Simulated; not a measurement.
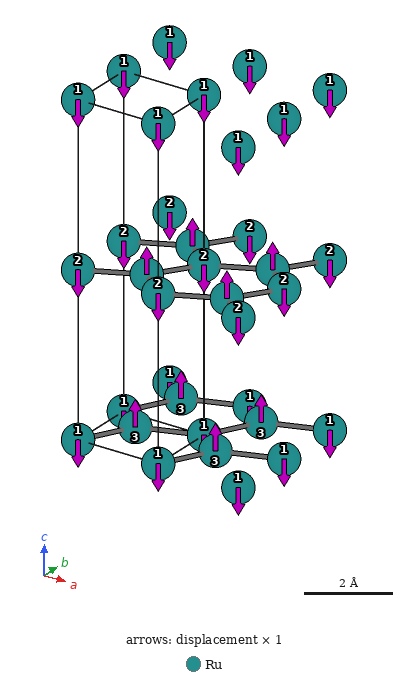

This is a relaxation of a crystal of Ru (built on the C_186 type) (coarse preliminary run). The starting structure is drawn; purple arrows show the displacements (the part carried along by the change of the cell is left out), at their true length.

Style: ball-and-stick. Shown: the cell of the calculation, repeated 2 × 2 × 1 with one cell outlined, slightly off an axis.

Case: C type (P6_3mc, No. 186).

All numbers below come from DFT PBE, scalar-relativistic, plane waves, PAW.

Input
```yaml
crystal:
  lattice:
    - [2.9165352059, 0.0, 0.0]
    - [-1.458267603, 2.5257935793, 0.0]
    - [0.0, 0.0, 8.017523719]
  atoms:
    - { symbol: Ru, position: [0.0, 0.0, 0.0] }
    - { symbol: Ru, position: [0.0, 0.0, 0.5] }
    - { symbol: Ru, position: [0.3333333333, 0.6666666667, 0.005] }
    - { symbol: Ru, position: [0.6666666667, 0.3333333333, 0.505] }
basis:
  ecutwfc: 420
kpoints:
  mp_grid: { grid: [6, 6, 2] }
hamiltonian:
  xc: pbe
scf:
  occupations: { method: gaussian, width: 0.1 }
  lower_state_search: "off"
output:
  forces: true
  stress: true
  eigenvalues: true
relax:
  adjacent_minimum: "off"
  f_tol: 0.04
  max_steps: 70
  cell: { stress_tol: 0.4 }
```

What did the optimiser do to the structure, and how much energy did it gain?

The largest moves relative to the cell, 0.67 Å, are those of Ru1, Ru2, Ru3 and Ru4. Ru3 goes along +c. The drawn cell changes as follows: a = b 2.917 → 3.705 Å (+27.0 %), c 8.018 → 5.439 Å (−32.2 %); the volume changes by +9.5 %. Some distances before and after: Ru1–Ru4 4.311 → 2.532 Å, Ru1–Ru2 4.009 → 2.720 Å, Ru1–Ru3 1.684 → 2.538 Å, Ru1–Ru1 2.917 → 3.705 Å. New near contacts form: Ru1–Ru2 (4.01 → 2.72 Å), Ru1–Ru4 (4.31 → 2.53 Å), Ru2–Ru3 (4.31 → 2.53 Å). Among the angles between lasting bonds that change: Ru3–Ru1–Ru3 119.9° → 93.8°. The space group, which depends on the tolerance, stays P6_3mc (No. 186). The energy falls by 64.185 eV per cell of the calculation in 18 accepted moves (20 points after the start). Largest force component: 4.2 eV/Å at the start, 0.0023 eV/Å at the end. Pressure: 469.23 GPa at the start and −0.05 GPa at the end. The SCF was repeated twice at an unchanged geometry on a basis and grid sized afresh for the cell, which shifted the energy by 0.286 eV per cell of the calculation at most. The run took about 60 core-seconds on a shared host.

Limits of the set-up: the k-point mesh may be coarse for a cell with partly filled bands.
